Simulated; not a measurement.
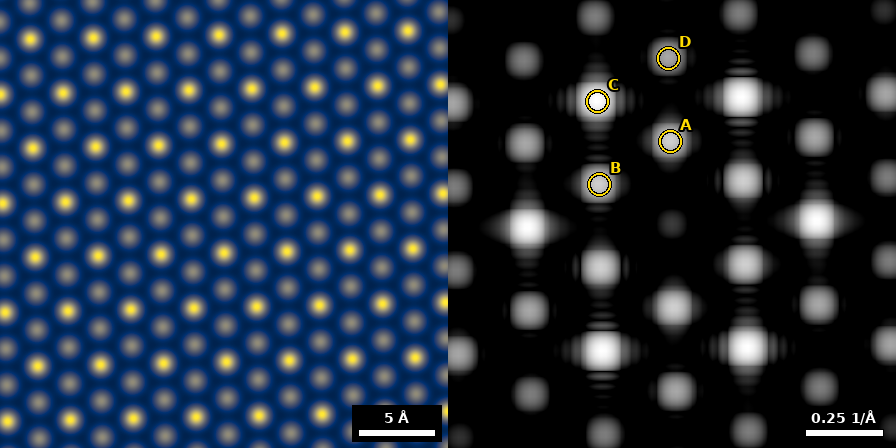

iDPC-like image of a crystal. Simulated as the projected potential of neutral atoms (B = 0.8 Å²) blurred by a 0.90 Å probe, the thin-sample limit of integrated differential phase contrast.

The right panel is the modulus of the image's Fourier transform on a logarithmic scale.

Question: Which lattice spacings do the marked spots stand for, and what angle do A and B enclose?

Answer: A: 3.6 Å, B: 3.6 Å, C: 2.1 Å, D: 1.8 Å; A and B enclose about 60°.

The crystal is TePd (P6_3/mmc, No. 194) along [001]; the spots are (010), (-1 1 0), (-1 2 0) and (020). Structure: the geometry relaxed with DFT PBE, scalar-relativistic, plane waves, PAW; the starting structure was generated, so it need not be a known form of this composition.

The PBE cell relaxation behind this (4 atoms in its input) took 1.7 min of wall time on one thread of Arm Neoverse V1, with a peak memory of 0.49 GiB. The host was shared, and the program was a development build.
